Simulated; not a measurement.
A series of calculations on Na$_{16}$H

Part 1: Relaxation

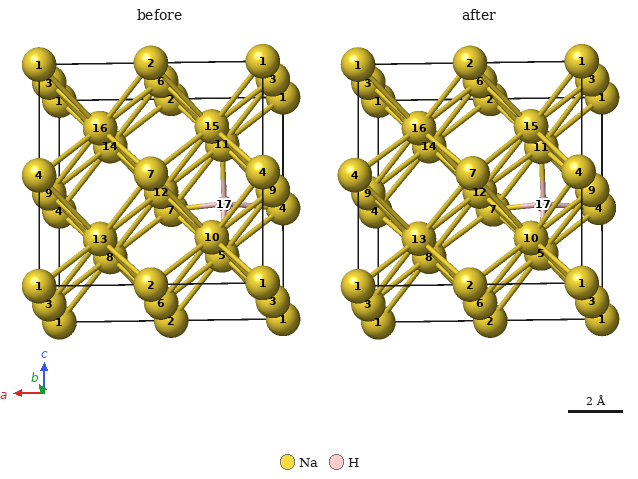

The structure of a defect cell of composition Na16H before (left) and after (right) a relaxation, at one scale.

The picture is a ball-and-stick view of the cell of the calculation, seen from a free direction.

It is an interstitial H in bcc Na. The run prepares the start of a later molecular dynamics calculation, from a guessed geometry.

Method: DFT r2SCAN-D3(BJ), scalar-relativistic, plane waves, PAW. Set-up: plane-wave cutoff 500 eV; k-point mesh 2 × 2 × 2; occupations fermi dirac; smearing width 0.1 eV; no spin polarisation; atoms relaxed in a fixed cell; force threshold 0.08 eV/Å; at most 25 steps.

> Describe what moved and what it gained.

Na4 moves most: 0.13 Å along [3 2 0]. By element the largest moves are Na 0.13 Å, H 0.02 Å. The cell stays as it was. Near-neighbour distances that change, for instance: Na4–Na5 3.663 → 3.473 Å, Na4–Na11 3.663 → 3.478 Å, Na4–H17 2.393 → 2.250 Å, Na7–H17 2.382 → 2.252 Å. After 2 geometry steps the energy has fallen by 39.7 meV per cell of the calculation. Largest force component left free by the constraints: 0.15 eV/Å at the start, 0.027 eV/Å at the end.

Limits of the set-up: the k-point mesh may be coarse for a cell with partly filled bands; the periodic images lie only 8.5 Å apart, so the values are limited by the cell's size.

Part 2: Dynamics

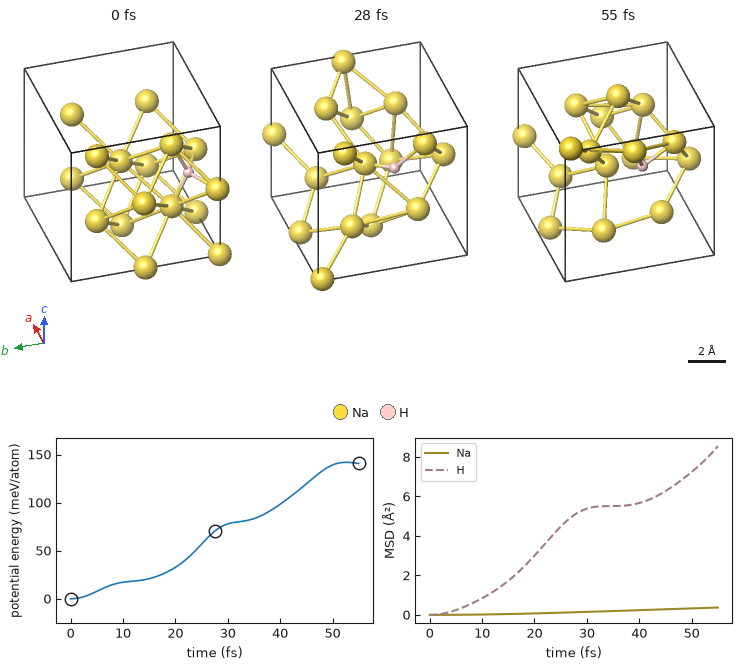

A Born-Oppenheimer molecular dynamics run of Na with an interstitial H (17 atoms in the cell), 55 fs long. Frames and the history of the run. A ball-and-stick model of the simulation cell, seen from a free direction. Atoms that leave the cell re-enter on the other side. Bonds to atoms that aren't drawn are left out.

These are results of an electronic-structure code, DFT r2SCAN-D3(BJ), scalar-relativistic, plane waves, PAW, not measurements. Set-up: plane-wave cutoff 500 eV; k-point mesh 2 × 2 × 2; Fermi-Dirac smearing 0.1 eV; constant energy (NVE); velocities drawn for 1800 K; time step 0.5 fs.

Input
```yaml
crystal:
  lattice:
    - [8.46, 0.0, 0.0]
    - [0.0, 8.46, 0.0]
    - [0.0, 0.0, 8.46]
  atoms:
    - { symbol: Na, position: [0.00029006, -0.00200578, 0.00024164] }
    - { symbol: Na, position: [0.49979711, -0.00197942, 0.00024168] }
    - { symbol: Na, position: [-0.00048107, 0.49638805, 0.00016402] }
    - { symbol: Na, position: [0.01313539, 0.00871244, 0.49997304] }
    - { symbol: Na, position: [0.24998854, 0.24254821, 0.25976309] }
    - { symbol: Na, position: [0.50057739, 0.49636932, 0.00016421] }
    - { symbol: Na, position: [0.48708049, 0.00858999, 0.49997265] }
    - { symbol: Na, position: [0.75008488, 0.2516531, 0.25052127] }
    - { symbol: Na, position: [-0.00119971, 0.50558297, 0.50012129] }
    - { symbol: Na, position: [0.25003577, 0.74336388, 0.24800952] }
    - { symbol: Na, position: [0.24998831, 0.24287596, 0.74088389] }
    - { symbol: Na, position: [0.5011865, 0.50546687, 0.50012165] }
    - { symbol: Na, position: [0.75004858, 0.75424454, 0.2506986] }
    - { symbol: Na, position: [0.75008516, 0.25157926, 0.74974662] }
    - { symbol: Na, position: [0.25003638, 0.7436402, 0.75203061] }
    - { symbol: Na, position: [0.7500489, 0.75429433, 0.7495969] }
    - { symbol: H, position: [0.25004152, 0.12966556, 0.49988814] }
basis:
  ecutwfc: 500.0
kpoints:
  mp_grid: { grid: [2, 2, 2] }
hamiltonian:
  xc: r2scan
  dispersion: d3bj
scf:
  occupations: { method: fermi_dirac, width: 0.1 }
  lower_state_search: "off"
md:
  timestep: 0.5
  n_steps: 110
  ensemble: nve
  temperature: 1800.0
  initial_velocities: maxwell_boltzmann
  seed: 971718
```

Launched with:
```bash
dft run input.yaml --threads 4 --pin off --max-ram 10240MiB --backend cpu --events-out ev --progress --plain --runs-dir out
```

Q: What do the frames and curves show?

A: Root-mean-square distances from the starting positions over the second half, with the common drift of all atoms taken out: H 2.49 Å, Na 0.50 Å. The run lasts only 55 fs, too short to tell vibration from diffusion. The mean temperature in the second half is 922 K (standard deviation 204 K). The first frame carries almost no forces, so kinetic energy first flows into potential energy: the temperature drops from 1800 to 634 K within 52 fs, and without a thermostat its mean stays below the start. The potential energy still changes at the end, so equilibrium isn't shown. The potential energy in the second half lies on average 107 meV per atom above the first frame. The total energy stays between −5.9e−05 and 0.026 meV per atom of its start. A straight-line fit has a slope that amounts to +0.0079 meV per atom over 55 fs (under 0.1 % of the mean kinetic energy), its mean offset in the second half is under 0.1 %, and the ripple about the line is under 0.1 % of the kinetic energy's fluctuation. With a drift under 2 % and a ripple under 7 %, the integration is accurate.

Limits of the set-up: the k-point mesh may be coarse for a cell with partly filled bands; the periodic images lie only 8.5 Å apart, so the values are limited by the cell's size.

Part 3: Energy conservation

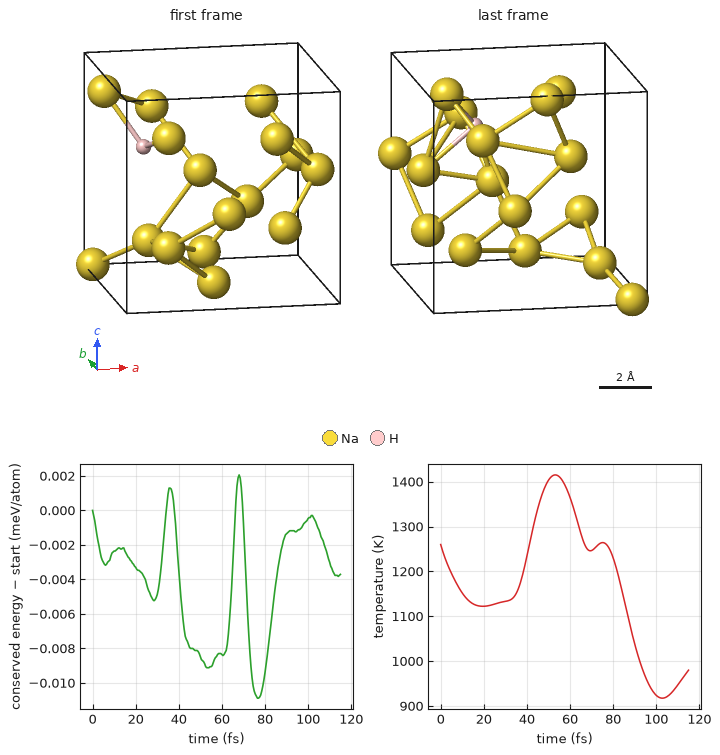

A Born-Oppenheimer molecular dynamics run of Na with an interstitial H (17 atoms in the cell), 115 fs long. It starts from the last geometry of an earlier run, with fresh velocities. Style: ball-and-stick. Shown: the simulation cell, slightly off an axis. Bonds to atoms that aren't drawn are left out.

Computed with an electronic-structure code, DFT r2SCAN-D3(BJ), scalar-relativistic, plane waves, PAW. Set-up: plane-wave cutoff 500 eV; k-point mesh 2 × 2 × 2; Fermi-Dirac smearing 0.1 eV; Nosé-Hoover thermostat (NVT); set temperature 1260 K; time step 0.5 fs; thermostat time 100.0 fs.

Input file:
```yaml
crystal:
  lattice:
    - [8.46, 0.0, 0.0]
    - [0.0, 8.46, 0.0]
    - [0.0, 0.0, 8.46]
  atoms:
    - { symbol: Na, position: [0.02978382, -0.03621659, 0.00379637] }
    - { symbol: Na, position: [0.54514047, -0.05995449, 0.04585547] }
    - { symbol: Na, position: [-0.0004342, 0.54495421, -0.08229144] }
    - { symbol: Na, position: [-0.01464764, -0.02607545, 0.47552227] }
    - { symbol: Na, position: [0.24892883, 0.28551637, 0.22682898] }
    - { symbol: Na, position: [0.50323915, 0.49750985, 0.00492569] }
    - { symbol: Na, position: [0.48310146, 0.02761538, 0.43493815] }
    - { symbol: Na, position: [0.79797256, 0.30167049, 0.29275014] }
    - { symbol: Na, position: [-0.01924913, 0.45567433, 0.52454886] }
    - { symbol: Na, position: [0.23393883, 0.67821298, 0.17352679] }
    - { symbol: Na, position: [0.23528767, 0.2047588, 0.76273734] }
    - { symbol: Na, position: [0.45673506, 0.58760571, 0.51462241] }
    - { symbol: Na, position: [0.72264138, 0.81431575, 0.30449974] }
    - { symbol: Na, position: [0.75072408, 0.25320774, 0.72488645] }
    - { symbol: Na, position: [0.26564264, 0.7633571, 0.78558625] }
    - { symbol: Na, position: [0.76570452, 0.69552274, 0.8019688] }
    - { symbol: H, position: [0.16321859, 0.44096262, 0.67204693] }
basis:
  ecutwfc: 500.0
kpoints:
  mp_grid: { grid: [2, 2, 2] }
hamiltonian:
  xc: r2scan
  dispersion: d3bj
scf:
  occupations: { method: fermi_dirac, width: 0.1 }
  lower_state_search: "off"
md:
  timestep: 0.5
  n_steps: 230
  ensemble: nvt_nose_hoover
  temperature: 1260.0
  initial_velocities: maxwell_boltzmann
  seed: 759996
  nose_hoover: { tau: 100.0, chain_length: 3 }
```

Run as
```bash
dft run input.yaml --threads 4 --pin off --max-ram 10240MiB --backend cpu --events-out ev --progress --plain --runs-dir out
```

Question: Is this trajectory numerically sound?

Answer: The conserved quantity stays between −0.011 and 0.0021 meV per atom of its start. A straight-line fit has a slope that amounts to +1.8e−05 meV per atom over 115 fs (under 0.1 % of the mean kinetic energy), its mean offset in the second half is under 0.1 %, and the ripple about the line is under 0.1 % of the kinetic energy's fluctuation. With a drift under 2 % and a ripple under 7 %, the integration is accurate. The mean temperature in the second half is 1115 K (standard deviation 159 K). The potential energy still changes at the end, so equilibrium isn't shown. The potential energy in the second half lies on average 23.6 meV per atom above the first frame.

Limits of the set-up: the k-point mesh may be coarse for a cell with partly filled bands; the periodic images lie only 8.5 Å apart, so the values are limited by the cell's size.

Wall time of the runs with 17 atoms in the input: r2SCAN-D3(BJ) relaxation, 47 s; r2SCAN-D3(BJ) dynamics run (2 runs), 15 to 27 min each. They ran on 4 threads of Intel Xeon Platinum 8488C (Sapphire Rapids). The times give a sense of scale, and aren't a controlled comparison. The hosts were shared with other jobs. The program was a development build.
